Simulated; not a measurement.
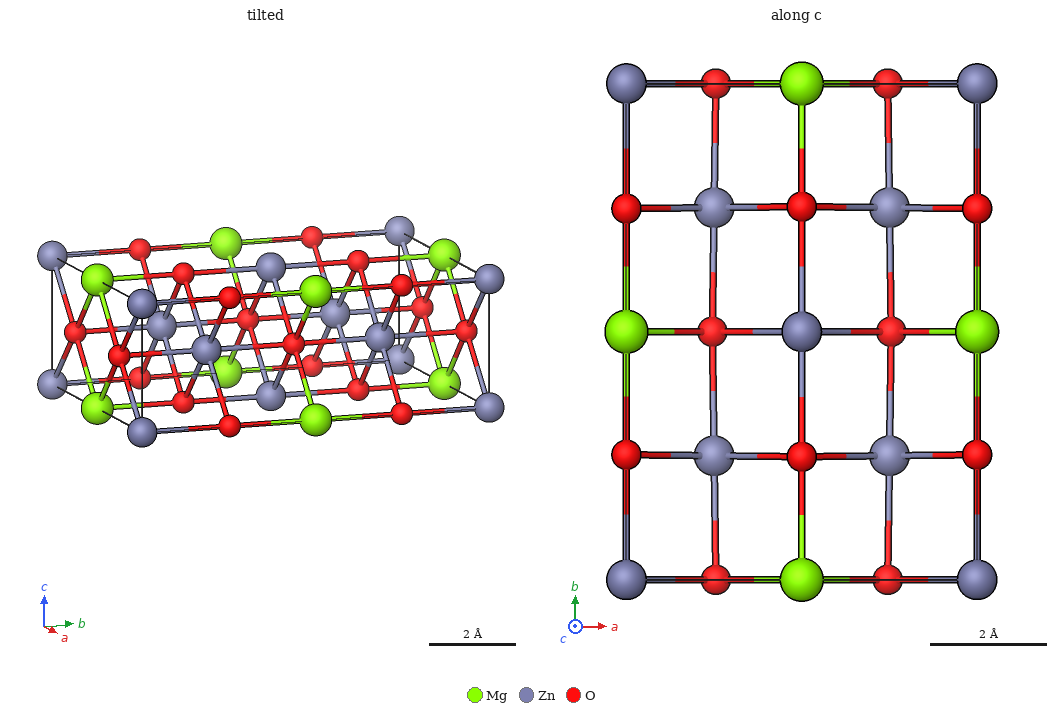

Drawn in the ball-and-stick manner and seen slightly off an axis and along the c axis. The wireframe shows the conventional unit cell. Cell: a = 6.09 Å, b = 8.62 Å, c = 3.05 Å, α = 90.00°, β = 90.00°, γ = 90.00°.

Provenance: a structure type filled with these elements by a generator (whether the compound takes this form wasn't checked). Earlier steps of the study may have refined or changed the cell and positions. A calculation with the program used it as input.

What is this?

The structure is one of MgZn₃O₄. It is base-centred orthorhombic, space group Cmmm (No. 65). Atoms per cell: 16 (2 Mg, 6 Zn, 8 O). The coordination shell of Mg holds six O in an octahedral arrangement at about 2.1 Å. The coordination shell of Zn holds six O in an octahedral arrangement at about 2.2 Å. O takes two kinds of site: 4h with four Zn and two Mg in an octahedral arrangement (about 2.2 Å to Zn, 2.1 Å to Mg); 4i with five Zn and one Mg in an octahedral arrangement (about 2.2 Å to Zn, 2.1 Å to Mg). The bonds build a three-dimensional framework.

Run with an electronic-structure code, DFT PBE, scalar-relativistic, plane waves, PAW and these settings: plane-wave cutoff 420 eV, k-points about 0.21 Å⁻¹ apart, Gaussian smearing of 0.02 eV, no spin polarisation.

Predict the gap.

A semiconductor at this level, with a gap of 1.19 eV, direct.

How are the electrons shared out in a Bader analysis?

Mg +1.73 e; Zn +1.25 e; O -1.41 to -1.33 e.

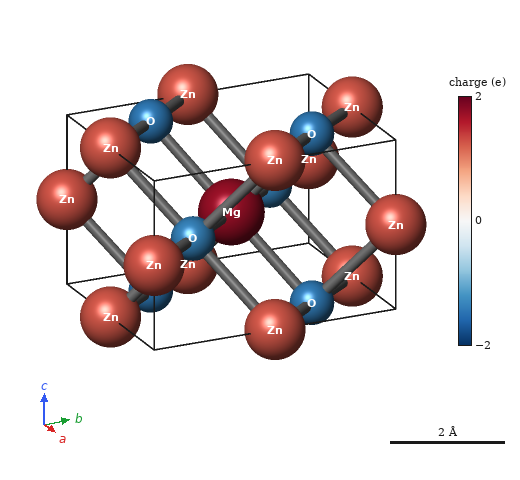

The atoms coloured by those charges. The run's cell of 8 atoms is drawn, so axes and origin can differ from the first picture.

Has the structure come to rest?

Yes. All forces vanish to within 0.01 eV/Å. The pressure is 0.0 GPa, close to zero.
